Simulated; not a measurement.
Geometry relaxation of Cd$_{2}$P$_{3}$I (part 2 of 2)

Cd$_{2}$P$_{3}$I (6 atoms in the cell); DFT, r2SCAN+rVV10, plane waves, PAW, no spin polarisation; cutoff 500 eV, 6×6×4 k-mesh, Fermi–Dirac smearing of 0.03 eV. The structure was built on a prototype by a generator; it need not be a known phase. The geometry comes from this level: PBEsol.

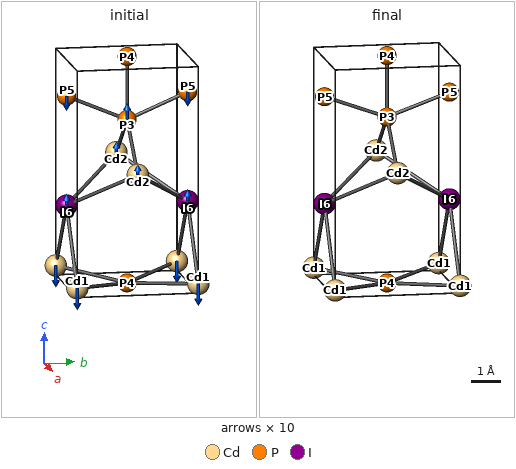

Before (left) and after (right) the relaxation, at one scale (ball-and-stick view of the cell of the calculation, seen slightly off an axis). The blue arrows give the displacements (without the part carried along by the change of the cell), magnified 10 times. The largest move relative to the cell is that of Cd1, 0.079 Å. Largest moves by element: Cd 0.079 Å, P 0.059 Å, I 0.043 Å. The drawn cell changes as follows: a 4.091 → 4.090 Å (0.0 %), b 4.287 → 4.420 Å (+3.1 %), c 8.033 → 8.073 Å (+0.5 %); the volume changes by +3.6 %. Among the contacts that change: Cd1–I6 3.258 → 3.363 Å, P3–P4 2.237 → 2.182 Å, Cd2–I6 3.280 → 3.324 Å, Cd1–P4 2.977 → 3.019 Å. Among the angles that change: P3–P5–P3 134.1° → 140.2°, P4–P3–P5 67.0° → 70.1°, Cd1–I6–Cd1 77.8° → 74.9°. The space group stays Pmm2 (No. 25). After 5 geometry steps the energy has fallen by 15.5 meV per atom. The largest force component goes from 0.72 to 0.0037 eV/Å. Pressure: 1.67 GPa at the start and 0.00 GPa at the end. A last SCF at the same geometry on a re-selected plane-wave basis shifts the energy by −0.3 meV per atom. (Atoms are counted from 1 in the order of the input.)

```
basis re-selected at this cell: Δ(F+E_penalty+E_count) = -1.533e-3 eV, ΔP = +0.006 GPa vs the last step (what re-selecting the basis moved, of the pressure what is left beyond the Pulay correction that the steps carried, after the strain that the cell walked since its last selection, with what the two solves' SCF thresholds leave and, on support functions, any second-order correction that the steps lacked; it is no measure of the basis error at this ecutwfc). The dense FFT grid was sized anew with the basis: this SCF ran on 36×40×72 points, the steps before it on 36×36×72, so part of this shift can come from that change (see relax.cell in the input reference). This SCF's stress stands 8.39e-3 GPa from its target on what of the cell is left free (relax.cell.stress_tol is 5.00e-2 GPa) and its largest allowed force component is 3.72e-3 eV/Å (relax.f_tol is 1.00e-2 eV/Å): within both
SCF converged after 6 iterations
Free energy (F): -26333.706776 eV
Harris-Foulkes:  -26333.706776 eV  (|F-HF|=3.64e-12)
Internal energy: -26333.703085 eV  (E = F + TS)
E sigma→0 (E₀):  -26333.704930 eV
Entropy (-TS):   -0.003691 eV (-0.615 meV/atom)
Fermi energy:    9.165230 eV
--- Per-component energies (eV) ---
  E_band       = -1382.921094
  E_kinetic    = 1408.486195
  E_local      = -9850.384942  (includes V_loc(G=0)·N_el)
  E_nonlocal   = 77.204582
  E_hartree    = 4663.066492
  E_xc         = -623.912340
  E_vxc        = -823.604056  (∫ρ·V_xc dr)
  E_paw        = -14777.476242  (= ΣΔE_a)
  E_vpaw       = -1572.578960  (= ΣTr[D̂ρ^β])
  E_aug_tail   = -0.000040  (compensation charges beyond the density's cutoff)
  E_vtau       = 51.822733  (kinetic-family band-sum trace: ∫τ·v_τ [+ j·A + Jᵃ·Aᵃ] dr)
  E_ewald      = -7229.357774
  E_core_change = -1.329015  (= ΣΔE_core)
  E_smearing   = -0.003691  (= −TS)
  E_closure    = -0.000000  (closes the sum)
  Σ components = -26333.706776   (vs F -26333.706776, Δ=0.00e0)
--- Forces (eV/Å), atoms counted from 1 ---
  atom   1  Cd     0.00000000     0.00000000    -0.00204768
  atom   2  Cd     0.00000000     0.00000000    -0.00022794
  atom   3  P      0.00000000     0.00000000     0.00354867
  atom   4  P      0.00000000     0.00000000     0.00066786
  atom   5  P      0.00000000     0.00000000     0.00178020
  atom   6  I      0.00000000     0.00000000    -0.00372264
  max |Σ_I F_I| component: 1.52e-6 eV/Å
--- Stress (GPa, compression-positive) ---
        0.006029       0.000000       0.000000
        0.000000       0.008385       0.000000
        0.000000       0.000000      -0.000587
  P = ⅓ Tr σ = 0.0046 GPa (0.046 kbar)
--- Band table (eV; the first three rows and the last of 48) ---
  k-point 0: bands = ["-97.0082", "-96.8459", "-57.1852", "-57.1498", "-57.1426", "-57.0179", "-56.9924", "-56.9901", "-37.8152", "-37.8138", "-37.8072", "-37.8028", "-37.8010", "-6.2736", "-5.0590", "-1.7077", "-0.7981", "-0.6330", "-0.5205", "-0.4828", "-0.4269", "-0.4038", "-0.3655", "-0.2374", "-0.2367", "0.1048", "1.4269", "2.0869", "4.1406", "5.0386", "5.0703", "5.8279", "6.5298", "7.1773", "7.2261", "8.6757", "9.5756", "10.1254", "10.1518", "11.5139", "12.7828", "13.5666", "13.7093", "15.1673"]
  k-point 1: bands = ["-97.0082", "-96.8459", "-57.1852", "-57.1498", "-57.1426", "-57.0179", "-56.9924", "-56.9901", "-37.8152", "-37.8138", "-37.8072", "-37.8028", "-37.8010", "-6.2483", "-5.1177", "-1.6286", "-0.7949", "-0.6265", "-0.5220", "-0.4906", "-0.4213", "-0.4001", "-0.3654", "-0.2444", "-0.2375", "0.1610", "1.4155", "2.0999", "3.4443", "5.1195", "5.6756", "5.9488", "6.3446", "7.1225", "7.4749", "8.8346", "9.0715", "10.1424", "10.2825", "11.7094", "12.8841", "12.9614", "13.8114", "15.0276"]
  k-point 2: bands = ["-97.0082", "-96.8459", "-57.1852", "-57.1498", "-57.1426", "-57.0179", "-56.9924", "-56.9901", "-37.8152", "-37.8138", "-37.8072", "-37.8028", "-37.8010", "-6.2207", "-5.1773", "-1.5511", "-0.7923", "-0.6191", "-0.5233", "-0.4992", "-0.4152", "-0.3966", "-0.3653", "-0.2525", "-0.2375", "0.2333", "1.3984", "2.1131", "3.0190", "5.2227", "5.5523", "6.1508", "6.7102", "7.0571", "7.7056", "8.4867", "8.9803", "10.1625", "10.3161", "12.0815", "12.5136", "12.7506", "14.3132", "14.6777"]
  k-point 47: bands = ["-97.0082", "-96.8459", "-57.1852", "-57.1498", "-57.1430", "-57.0179", "-56.9927", "-56.9902", "-37.8141", "-37.8139", "-37.8074", "-37.8028", "-37.8007", "-4.8213", "-4.6926", "-3.3480", "-1.3740", "-0.4688", "-0.4470", "-0.4277", "-0.3277", "-0.2601", "-0.2427", "-0.2205", "-0.1891", "0.0385", "0.9723", "3.8459", "4.0651", "4.0999", "4.2946", "4.6292", "5.3655", "5.6941", "5.8456", "9.3801", "9.8555", "10.0855", "10.4604", "11.4168", "12.6263", "12.6936", "13.3398", "15.3019"]
--- Relaxed structure (6 steps of the walk, 6 accepted, 1 SCFs on fresh bases) ---
  F+E_penalty+E_count = -26333.70677600 eV   max|allowed force component| = 3.722e-3 eV/Å   (the final SCF, on the basis selected at the relaxed cell)
  cell:  # Å, volume = 145.9096 Å³
    - [4.089541723167538, 0.0, 0.0]
    - [0.0, 4.41970934218449, 0.0]
    - [0.0, 0.0, 8.07263783396354]
  atoms:
    - { symbol: Cd, position: [0.0, 0.0, 0.03130123808867657] }
    - { symbol: Cd, position: [0.0, 0.49999999999999994, 0.5365325896468052] }
    - { symbol: P, position: [0.49999999999999994, 0.49999999999999994, 0.7335551489931609] }
    - { symbol: P, position: [0.49999999999999994, 0.49999999999999994, 0.003872879435202149] }
    - { symbol: P, position: [0.49999999999999994, 0.0, 0.8327373167550988] }
    - { symbol: I, position: [0.49999999999999994, 0.0, 0.36200081708105625] }
```

### File v_z.tsv
```
# z_ang	v_es[eV]	v_tot[eV]
# format = dft-planar-average/11
# xc	r2scan
# density_cutoff_ev	2500
# datasets	Cd=:simpson_from_first_knot:soft:shift=0	P=:simpson_from_first_knot:soft:shift=0	I=:simpson_from_first_knot:soft:shift=0
# lattice	4.089541723	0.000000000	0.000000000
# lattice	0.000000000	4.419709342	0.000000000
# lattice	0.000000000	0.000000000	8.072637834
# sites	6
# site	48	0.000000000	0.000000000	0.252683559
# site	48	0.000000000	2.209854671	4.331233282
# site	15	2.044770862	2.209854671	5.921725049
# site	15	2.044770862	2.209854671	0.031264353
# site	15	2.044770862	0.000000000	6.722386769
# site	53	2.044770862	0.000000000	2.922301492
0.000000	-1.066233e0	-1.409151e1
0.112120	-1.179721e0	-1.426881e1
0.224240	-8.381583e-1	-1.383870e1
0.336360	-3.064156e-2	-1.278814e1
0.448480	1.187843e0	-1.121642e1
0.560600	2.683531e0	-9.212894e0
0.672720	4.270326e0	-6.959650e0
0.784840	5.776103e0	-4.673681e0
0.896960	7.110425e0	-2.496763e0
1.009080	8.283436e0	-5.156079e-1
1.121200	9.323534e0	1.316682e0
1.233320	1.018230e1	2.874273e0
1.345440	1.078659e1	3.948749e0
1.457560	1.114011e1	4.530503e0
1.569680	1.129816e1	4.644473e0
1.681800	1.127576e1	4.385386e0
1.793920	1.103836e1	3.877490e0
1.906039	1.054166e1	3.105739e0
2.018159	9.832176e0	2.098384e0
2.130279	9.059457e0	9.424539e-1
2.242399	8.387025e0	-1.464715e-1
2.354519	7.917442e0	-1.015107e0
2.466639	7.674850e0	-1.635775e0
2.578759	7.617581e0	-1.990824e0
2.690879	7.655978e0	-2.223162e0
2.802999	7.675135e0	-2.426704e0
2.915119	7.572443e0	-2.709740e0
3.027239	7.295641e0	-3.117739e0
3.139359	6.862927e0	-3.631326e0
3.251479	6.327638e0	-4.248751e0
3.363599	5.739698e0	-4.918501e0
3.475719	5.204435e0	-5.518672e0
3.587839	4.857866e0	-5.896954e0
3.699959	4.772122e0	-6.039278e0
3.812079	4.907010e0	-5.949267e0
3.924199	5.126977e0	-5.768372e0
4.036319	5.293835e0	-5.572615e0
4.148439	5.375441e0	-5.378429e0
4.260559	5.453383e0	-5.105323e0
4.372679	5.605926e0	-4.670342e0
4.484799	5.855964e0	-4.140302e0
4.596919	6.188340e0	-3.578925e0
4.709039	6.568286e0	-3.131456e0
4.821159	6.957921e0	-2.532577e0
4.933279	7.326735e0	-1.941138e0
5.045399	7.617578e0	-1.596719e0
5.157519	7.702432e0	-1.364896e0
5.269639	7.455409e0	-1.619017e0
5.381759	6.842915e0	-2.424704e0
5.493879	5.963482e0	-3.563117e0
5.605998	5.011897e0	-4.782572e0
5.718118	4.136586e0	-5.931855e0
5.830238	3.383279e0	-6.934192e0
5.942358	2.708300e0	-7.788919e0
6.054478	2.076601e0	-8.555189e0
6.166598	1.549289e0	-9.086085e0
6.278718	1.247385e0	-9.366725e0
6.390838	1.256636e0	-9.330648e0
6.502958	1.560252e0	-9.070536e0
6.615078	2.047247e0	-8.592039e0
6.727198	2.592608e0	-7.934773e0
6.839318	3.144354e0	-7.326154e0
6.951438	3.733678e0	-6.669273e0
7.063558	4.366747e0	-6.047071e0
7.175678	4.950437e0	-5.573464e0
7.287798	5.252310e0	-5.463482e0
7.399918	5.008056e0	-6.011725e0
7.512038	4.164651e0	-7.133219e0
7.624158	2.908394e0	-8.691511e0
7.736278	1.551510e0	-1.046103e1
7.848398	3.579224e-1	-1.208436e1
7.960518	-5.372121e-1	-1.333875e1
```

### Trajectory as extended XYZ (Å, eV, eV/Å), 7 frames, from step=1 to step=7
```
6
Lattice="4.0906 0.0000 0.0000 0.0000 4.2865 0.0000 0.0000 0.0000 8.0332" Properties=species:S:1:pos:R:3:forces:R:3 step=1 energy=-26333.61217 pressure_GPa=1.67
Cd    0.0000    0.0000    0.3299    0.0000   0.0000  -0.1213
Cd    0.0000    2.1433    4.2729    0.0000   0.0000   0.0437
P     2.0453    2.1433    5.8343    0.0000   0.0000   0.7245
P     2.0453    2.1433    0.0378    0.0000   0.0000  -0.4877
P     2.0453    0.0000    6.7424    0.0000   0.0000  -0.2144
I     2.0453    0.0000    2.8655    0.0000   0.0000   0.0551
6
Lattice="4.1214 0.0000 0.0000 0.0000 4.3948 0.0000 0.0000 0.0000 8.0757" Properties=species:S:1:pos:R:3:forces:R:3 step=2 energy=-26333.69951 pressure_GPa=-0.08
Cd    0.0000    0.0000    0.2754    0.0000   0.0000  -0.0739
Cd    0.0000    2.1974    4.3436    0.0000   0.0000   0.0010
P     2.0607    2.1974    5.9026    0.0000   0.0000   0.1713
P     2.0607    2.1974    0.0187    0.0000   0.0000  -0.0978
P     2.0607    0.0000    6.7493    0.0000   0.0000  -0.0292
I     2.0607    0.0000    2.8997    0.0000   0.0000   0.0290
6
Lattice="4.0982 0.0000 0.0000 0.0000 4.4209 0.0000 0.0000 0.0000 8.0714" Properties=species:S:1:pos:R:3:forces:R:3 step=3 energy=-26333.70411 pressure_GPa=0.02
Cd    0.0000    0.0000    0.2584    0.0000   0.0000   0.0071
Cd    0.0000    2.2104    4.3437    0.0000   0.0000  -0.0381
P     2.0491    2.2104    5.9131    0.0000   0.0000   0.0081
P     2.0491    2.2104    0.0203    0.0000   0.0000   0.0533
P     2.0491    0.0000    6.7359    0.0000   0.0000  -0.0528
I     2.0491    0.0000    2.9071    0.0000   0.0000   0.0225
6
Lattice="4.0961 0.0000 0.0000 0.0000 4.4210 0.0000 0.0000 0.0000 8.0663" Properties=species:S:1:pos:R:3:forces:R:3 step=4 energy=-26333.70479 pressure_GPa=0.00
Cd    0.0000    0.0000    0.2575    0.0000   0.0000   0.0000
Cd    0.0000    2.2105    4.3342    0.0000   0.0000  -0.0199
P     2.0481    2.2105    5.9110    0.0000   0.0000   0.0158
P     2.0481    2.2105    0.0251    0.0000   0.0000   0.0266
P     2.0481    0.0000    6.7270    0.0000   0.0000  -0.0331
I     2.0481    0.0000    2.9109    0.0000   0.0000   0.0107
6
Lattice="4.0895 0.0000 0.0000 0.0000 4.4197 0.0000 0.0000 0.0000 8.0727" Properties=species:S:1:pos:R:3:forces:R:3 step=5 energy=-26333.70519 pressure_GPa=-0.01
Cd    0.0000    0.0000    0.2506    0.0000   0.0000   0.0015
Cd    0.0000    2.2098    4.3325    0.0000   0.0000  -0.0009
P     2.0447    2.2098    5.9242    0.0000   0.0000  -0.0061
P     2.0447    2.2098    0.0345    0.0000   0.0000  -0.0176
P     2.0447    0.0000    6.7208    0.0000   0.0000   0.0099
I     2.0447    0.0000    2.9191    0.0000   0.0000   0.0133
6
Lattice="4.0895 0.0000 0.0000 0.0000 4.4197 0.0000 0.0000 0.0000 8.0726" Properties=species:S:1:pos:R:3:forces:R:3 step=6 energy=-26333.70524 pressure_GPa=-0.00
Cd    0.0000    0.0000    0.2527    0.0000   0.0000  -0.0021
Cd    0.0000    2.2099    4.3312    0.0000   0.0000  -0.0002
P     2.0448    2.2099    5.9217    0.0000   0.0000   0.0036
P     2.0448    2.2099    0.0313    0.0000   0.0000   0.0007
P     2.0448    0.0000    6.7224    0.0000   0.0000   0.0018
I     2.0448    0.0000    2.9223    0.0000   0.0000  -0.0038
6
Lattice="4.0895 0.0000 0.0000 0.0000 4.4197 0.0000 0.0000 0.0000 8.0726" Properties=species:S:1:pos:R:3:forces:R:3 step=7 energy=-26333.70678 pressure_GPa=0.00
Cd    0.0000    0.0000    0.2527    0.0000   0.0000  -0.0020
Cd    0.0000    2.2099    4.3312    0.0000   0.0000  -0.0002
P     2.0448    2.2099    5.9217    0.0000   0.0000   0.0035
P     2.0448    2.2099    0.0313    0.0000   0.0000   0.0007
P     2.0448    0.0000    6.7224    0.0000   0.0000   0.0018
I     2.0448    0.0000    2.9223    0.0000   0.0000  -0.0037
```

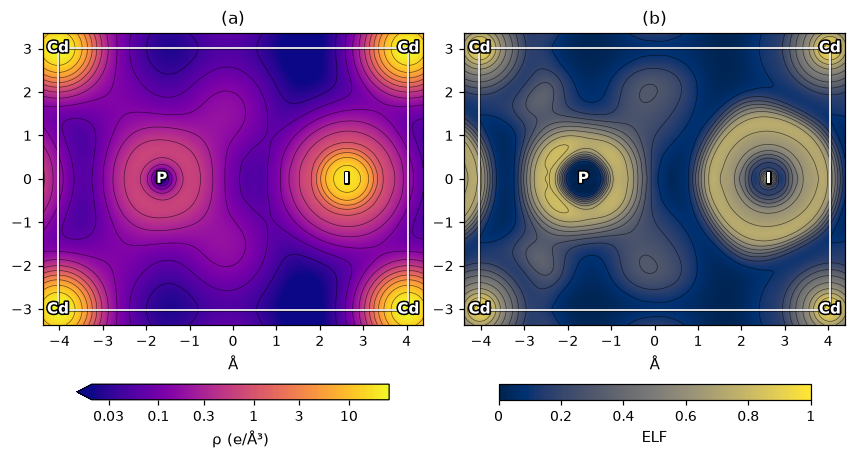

(a) valence charge density (pseudo); (b) electron localisation function on the (110) plane of the conventional cell. Cd–I (3.32 Å): ρ at the midpoint is about 0.15 e/Å³; the ELF peaks at about 0.75 in the valence shell of I, 1.2 Å from its nucleus, and drops to about 0.10 between the two atoms, which marks ionic bonding with no shared pair. Away from the nuclei the density in this plane falls to 0.01 e/Å³ at its lowest. The strong features right at Cd lie inside the PAW spheres (semicore, d or f shells) and say nothing about bonding. In a PAW calculation such maps are meaningful between the atoms, not at the nuclei.

The run was set up as follows.

### Input
```yaml
crystal:
  lattice:
    - [4.0905495083, 0.0, 0.0]
    - [0.0, 4.2865242942, 0.0]
    - [0.0, 0.0, 8.0331549274]
  atoms:
    - { symbol: Cd, position: [0.0, 0.0, 0.041068548] }
    - { symbol: Cd, position: [0.0, 0.5, 0.5319109325] }
    - { symbol: P, position: [0.5, 0.5, 0.7262828576] }
    - { symbol: P, position: [0.5, 0.5, 0.0047101217] }
    - { symbol: P, position: [0.5, 0.0, 0.8393194516] }
    - { symbol: I, position: [0.5, 0.0, 0.3567080786] }
kpoints:
  mp_grid: { grid: [6, 6, 4] }
hamiltonian:
  xc: r2scan
  dispersion: rvv10
scf:
  occupations: { method: fermi_dirac, width: 0.03 }
relax:
  f_tol: 0.01
  cell: {}
  max_steps: 120
output:
  write_density: true
  write_potential: true
  elf: true
  volumetric_format: npy
```

Run as:
```bash
dft run input.yaml --threads 2 --pin off --max-ram 29491MiB --backend cpu --events-out ev --progress --plain --runs-dir out
```

### Results in brief

```tsv
quantity	value
outcome	converged
space group (tolerance 0.01 Å)	Pmm2 (25)
electrons treated	72
free energy	−26333.7068 eV
Fermi energy	9.165 eV
band gap	none (metallic)
pressure	0.00 GPa
final volume	145.91 Å³
largest force (length of the vector) at the end	0.004 eV/Å
final cell	a = 4.090 Å, b = 4.420 Å, c = 8.073 Å, α = 90.00°, β = 90.00°, γ = 90.00°
hardware	2 threads of AMD EPYC (Zen 3), 1656 GiB of memory available, shared host
wall time	3.1 min (CPU time 6.1 min)
peak memory	1.1 GiB
```
